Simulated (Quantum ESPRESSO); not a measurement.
## BN: relaxation of cell and atoms (part 2 of 2)

The same run, continued: BN (2 atoms in the cell); Kohn-Sham DFT of a periodic cell, PBEsol, PseudoDojo 0.4.1 SR PBEsol standard, no spin polarisation (Quantum ESPRESSO 7.5); cutoff 1142.88 eV, 16×16×16 k-mesh, fixed occupations. 

Geometry of the input (Å; fractional positions):
```
0.0000  1.8075  1.8075
1.8075  0.0000  1.8075
1.8075  1.8075  0.0000
B  0.0000  0.0000  0.0000
N  0.2500  0.2500  0.2500
```

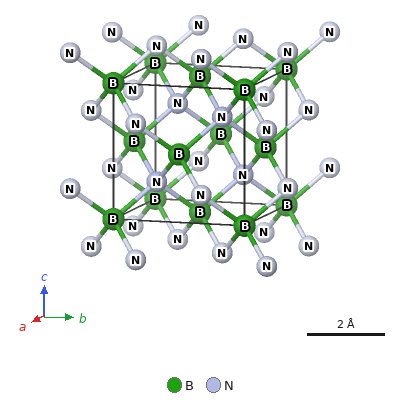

Figure 1. The structure as given in the input (ball-and-stick view of the cell 4 times as large as that of the calculation, set on its symmetry axes, seen slightly off an axis; neighbours outside the cell are drawn fainter).

### Log, continued
```
     total energy              =     -26.74440646 Ry
     estimated scf accuracy    <       0.00000004 Ry

     iteration #  4     ecut=    84.00 Ry     beta= 0.50
     Davidson diagonalization with overlap
     ethr =  4.54E-10,  avg # of iterations =  1.8

     total energy              =     -26.74440646 Ry
     estimated scf accuracy    <          1.1E-09 Ry

     iteration #  5     ecut=    84.00 Ry     beta= 0.50
     Davidson diagonalization with overlap
     ethr =  1.31E-11,  avg # of iterations =  1.9

     End of self-consistent calculation

     Number of k-points >= 100: set verbosity='high' to print the bands.

     highest occupied, lowest unoccupied level (ev):    11.2280   15.5771

!    total energy              =     -26.74440646 Ry
     estimated scf accuracy    <          1.6E-12 Ry

     The total energy is the sum of the following terms:
     one-electron contribution =       4.80593336 Ry
     hartree contribution      =       3.52171237 Ry
     xc contribution           =      -8.67648600 Ry
     ewald contribution        =     -26.39556620 Ry

     convergence has been achieved in   5 iterations

     Forces acting on atoms (cartesian axes, Ry/au):

     atom    1 type  1   force =     0.00000000    0.00000000    0.00000000
     atom    2 type  2   force =    -0.00000000   -0.00000000    0.00000000

     Total force =     0.000000     Total SCF correction =     0.000000

     Computing stress (Cartesian axis) and pressure

          total   stress  (Ry/bohr**3)                   (kbar)     P=       -0.21
  -0.00000143  -0.00000000  -0.00000000           -0.21       -0.00       -0.00
  -0.00000000  -0.00000143  -0.00000000           -0.00       -0.21       -0.00
  -0.00000000  -0.00000000  -0.00000143           -0.00       -0.00       -0.21

     Energy error            =      3.7E-05 Ry
     Gradient error          =      2.3E-32 Ry/Bohr
     Cell gradient error     =      2.1E-01 kbar

     number of scf cycles    =   3
     number of bfgs steps    =   2

     enthalpy           old  =     -26.7443697085 Ry
     enthalpy           new  =     -26.7444064639 Ry

     CASE: enthalpy          _new < enthalpy          _old

     small trust_radius: resetting bfgs history

     new trust radius        =       0.0000635662 bohr
     new conv_thr            =            4.0E-12 Ry

     new unit-cell volume =     79.19691 a.u.^3 (    11.73577 Ang^3 )
     density =      3.51145 g/cm^3

CELL_PARAMETERS (angstrom)
  -0.000000000   1.803684371   1.803684371
   1.803684371  -0.000000000   1.803684371
   1.803684371   1.803684371  -0.000000000

ATOMIC_POSITIONS (crystal)
B               -0.0000000000        0.0000000000       -0.0000000000
N                0.2500000000        0.2500000000        0.2500000000

     NEW-OLD atomic charge density approx. for the potential
     New effective cutoffs (rho, wfc):  336.42   84.35

     Self-consistent Calculation

     iteration #  1     ecut=    84.00 Ry     beta= 0.50
     Davidson diagonalization with overlap
     ethr =  1.00E-06,  avg # of iterations =  1.0

     Threshold (ethr) on eigenvalues was too large:
     Diagonalizing with lowered threshold

     Davidson diagonalization with overlap
     ethr =  1.84E-11,  avg # of iterations =  2.0

     total energy              =     -26.74440646 Ry
     estimated scf accuracy    <          1.2E-09 Ry

     iteration #  2     ecut=    84.00 Ry     beta= 0.50
     Davidson diagonalization with overlap
     ethr =  1.50E-11,  avg # of iterations =  1.0

     total energy              =     -26.74440646 Ry
     estimated scf accuracy    <          1.7E-10 Ry

     iteration #  3     ecut=    84.00 Ry     beta= 0.50
     Davidson diagonalization with overlap
     ethr =  2.10E-12,  avg # of iterations =  1.0

     total energy              =     -26.74440646 Ry
     estimated scf accuracy    <          1.3E-11 Ry

     iteration #  4     ecut=    84.00 Ry     beta= 0.50
     Davidson diagonalization with overlap
     ethr =  1.60E-13,  avg # of iterations =  1.9

     End of self-consistent calculation

     Number of k-points >= 100: set verbosity='high' to print the bands.

     highest occupied, lowest unoccupied level (ev):    11.2297   15.5789

!    total energy              =     -26.74440646 Ry
     estimated scf accuracy    <          3.3E-13 Ry

     The total energy is the sum of the following terms:
     one-electron contribution =       4.80723992 Ry
     hartree contribution      =       3.52151492 Ry
     xc contribution           =      -8.67665242 Ry
     ewald contribution        =     -26.39650888 Ry

     convergence has been achieved in   4 iterations

     Forces acting on atoms (cartesian axes, Ry/au):

     atom    1 type  1   force =    -0.00000000    0.00000000   -0.00000000
     atom    2 type  2   force =    -0.00000000    0.00000000    0.00000000

     Total force =     0.000000     Total SCF correction =     0.000000

     Computing stress (Cartesian axis) and pressure

          total   stress  (Ry/bohr**3)                   (kbar)     P=        0.21
   0.00000140   0.00000000  -0.00000000            0.21        0.00       -0.00
  -0.00000000   0.00000140   0.00000000           -0.00        0.21        0.00
  -0.00000000   0.00000000   0.00000140           -0.00        0.00        0.21

     Energy error            =      7.1E-13 Ry
     Gradient error          =      9.3E-32 Ry/Bohr
     Cell gradient error     =      2.1E-01 kbar

     bfgs converged in   4 scf cycles and   3 bfgs steps
     (criteria: energy <  1.0E-05 Ry, force <  4.0E-04 Ry/Bohr, cell <  3.0E-01 kbar)

     End of BFGS Geometry Optimization

     Final enthalpy           =     -26.7444064639 Ry

     File ./tmp/pwscf.bfgs deleted, as requested
Begin final coordinates
     new unit-cell volume =     79.19691 a.u.^3 (    11.73577 Ang^3 )
     density =      3.51145 g/cm^3

CELL_PARAMETERS (angstrom)
  -0.000000000   1.803684371   1.803684371
   1.803684371  -0.000000000   1.803684371
   1.803684371   1.803684371  -0.000000000

ATOMIC_POSITIONS (crystal)
B               -0.0000000000        0.0000000000       -0.0000000000
N                0.2500000000        0.2500000000        0.2500000000
End final coordinates

     Final scf calculation at the relaxed structure.
     The G-vectors are recalculated for the final unit cell
     Results may differ from those at the preceding step.

     G-vector sticks info
     --------------------
     sticks:   dense  smooth     PW     G-vecs:    dense   smooth      PW
     Sum         547     547    163                 8291     8291    1459

     Using Slab Decomposition

     bravais-lattice index     =            0
     lattice parameter (alat)  =       4.8305  a.u.
     unit-cell volume          =      79.1969 (a.u.)^3
     number of atoms/cell      =            2
     number of atomic types    =            2
     number of electrons       =         8.00
     number of Kohn-Sham states=            9
     kinetic-energy cutoff     =      84.0000  Ry
     charge density cutoff     =     336.0000  Ry
     scf convergence threshold =      4.0E-12
     mixing beta               =       0.5000
     number of iterations used =            8  plain     mixing
     press convergence thresh. =      3.0E-01
     Exchange-correlation= PBESOL
                           (   1   4  10   8   0   0   0)

     celldm(1)=   4.830501  celldm(2)=   0.000000  celldm(3)=   0.000000
     celldm(4)=   0.000000  celldm(5)=   0.000000  celldm(6)=   0.000000

     crystal axes: (cart. coord. in units of alat)
               a(1) = (  -0.000000   0.705614   0.705614 )
               a(2) = (   0.705614  -0.000000   0.705614 )
               a(3) = (   0.705614   0.705614  -0.000000 )

     reciprocal axes: (cart. coord. in units 2 pi/alat)
               b(1) = ( -0.708603  0.708603  0.708603 )
               b(2) = (  0.708603 -0.708603  0.708603 )
               b(3) = (  0.708603  0.708603 -0.708603 )

     PseudoPot. # 1 for B  read from file:
     B.upf
     Pseudo is Norm-conserving + core correction, Zval =  3.0
     Generated using ONCVPSP code by D. R. Hamann
     Using radial grid of 1534 points,  4 beta functions with:
                l(1) =   0
                l(2) =   0
                l(3) =   1
                l(4) =   1

     PseudoPot. # 2 for N  read from file:
     N.upf
     Pseudo is Norm-conserving + core correction, Zval =  5.0
     Generated using ONCVPSP code by D. R. Hamann
     Using radial grid of 1058 points,  4 beta functions with:
                l(1) =   0
                l(2) =   0
                l(3) =   1
                l(4) =   1

     atomic species   valence    mass     pseudopotential
     B                 3.00    10.81000     B ( 1.00)
     N                 5.00    14.00700     N ( 1.00)

     24 Sym. Ops. (no inversion) found

   Cartesian axes

     site n.     atom                  positions (alat units)
         1        B      tau(   1) = (  -0.0000000  -0.0000000   0.0000000  )
         2        N      tau(   2) = (   0.3528070   0.3528070   0.3528070  )

     number of k points=   145

     Number of k-points >= 100: set verbosity='high' to print them.

     Dense  grid:     8291 G-vectors     FFT dimensions: (  30,  30,  30)

     Initial potential from superposition of free atoms

     starting charge       7.9997, renormalised to       8.0000
     Starting wfcs are    8 randomized atomic wfcs +    1 random wfcs

     Self-consistent Calculation

     iteration #  1     ecut=    84.00 Ry     beta= 0.50
     Davidson diagonalization with overlap
     c_bands:  1 eigenvalues not converged
     c_bands:  1 eigenvalues not converged
     c_bands:  1 eigenvalues not converged
     ethr =  1.00E-06,  avg # of iterations = 11.8

     total energy              =     -26.70778170 Ry
     estimated scf accuracy    <       0.20761195 Ry

     iteration #  2     ecut=    84.00 Ry     beta= 0.50
     Davidson diagonalization with overlap
     ethr =  2.60E-03,  avg # of iterations =  1.0

     total energy              =     -26.74289505 Ry
     estimated scf accuracy    <       0.01957318 Ry

     iteration #  3     ecut=    84.00 Ry     beta= 0.50
     Davidson diagonalization with overlap
     ethr =  2.45E-04,  avg # of iterations =  1.0

     total energy              =     -26.74425226 Ry
     estimated scf accuracy    <       0.00298501 Ry

     iteration #  4     ecut=    84.00 Ry     beta= 0.50
     Davidson diagonalization with overlap
     ethr =  3.73E-05,  avg # of iterations =  1.0

     total energy              =     -26.74439715 Ry
     estimated scf accuracy    <       0.00004063 Ry

     iteration #  5     ecut=    84.00 Ry     beta= 0.50
     Davidson diagonalization with overlap
     ethr =  5.08E-07,  avg # of iterations =  2.1

     total energy              =     -26.74440544 Ry
     estimated scf accuracy    <       0.00000414 Ry

     iteration #  6     ecut=    84.00 Ry     beta= 0.50
     Davidson diagonalization with overlap
     ethr =  5.18E-08,  avg # of iterations =  1.2

     total energy              =     -26.74440612 Ry
     estimated scf accuracy    <       0.00000002 Ry

     iteration #  7     ecut=    84.00 Ry     beta= 0.50
     Davidson diagonalization with overlap
     ethr =  1.98E-10,  avg # of iterations =  3.8

     total energy              =     -26.74440614 Ry
     estimated scf accuracy    <          9.1E-09 Ry

     iteration #  8     ecut=    84.00 Ry     beta= 0.50
     Davidson diagonalization with overlap
     ethr =  1.14E-10,  avg # of iterations =  1.0

     total energy              =     -26.74440615 Ry
     estimated scf accuracy    <          6.0E-11 Ry

     iteration #  9     ecut=    84.00 Ry     beta= 0.50
     Davidson diagonalization with overlap
     ethr =  7.56E-13,  avg # of iterations =  2.0

     total energy              =     -26.74440615 Ry
     estimated scf accuracy    <          7.7E-12 Ry

     iteration # 10     ecut=    84.00 Ry     beta= 0.50
     Davidson diagonalization with overlap
     ethr =  1.00E-13,  avg # of iterations =  2.0

     End of self-consistent calculation

     Number of k-points >= 100: set verbosity='high' to print the bands.

     highest occupied, lowest unoccupied level (ev):    11.2297   15.5789

!    total energy              =     -26.74440615 Ry
     estimated scf accuracy    <          7.5E-14 Ry

     The total energy is the sum of the following terms:
     one-electron contribution =       4.80723977 Ry
     hartree contribution      =       3.52151456 Ry
     xc contribution           =      -8.67665159 Ry
     ewald contribution        =     -26.39650888 Ry

     convergence has been achieved in  10 iterations

     Forces acting on atoms (cartesian axes, Ry/au):

     atom    1 type  1   force =     0.00000000    0.00000000    0.00000000
     atom    2 type  2   force =     0.00000000    0.00000000    0.00000000

     Total force =     0.000000     Total SCF correction =     0.000000

     Computing stress (Cartesian axis) and pressure

          total   stress  (Ry/bohr**3)                   (kbar)     P=        0.18
   0.00000123  -0.00000000  -0.00000000            0.18       -0.00       -0.00
  -0.00000000   0.00000123  -0.00000000           -0.00        0.18       -0.00
  -0.00000000  -0.00000000   0.00000123           -0.00       -0.00        0.18

=------------------------------------------------------------------------------=
   JOB DONE.
=------------------------------------------------------------------------------=
```

### Key numbers

- outcome: converged
- space group (tolerance 0.01 Å): F-43m (216)
- electrons treated: 8
- free energy: −363.8762 eV
- gap on the k-point mesh: 4.35 eV
- pressure: 0.02 GPa
- final volume: 11.74 Å³
- largest force (length of the vector) at the end: under 0.001 eV/Å
- final cell: a = 2.551 Å, b = 2.551 Å, c = 2.551 Å, α = 60.00°, β = 60.00°, γ = 60.00°
- hardware: 1 thread of AMD EPYC 7571, 176 GiB of memory available, shared host
- wall time: 1.9 min
- peak memory: 0.06 GiB
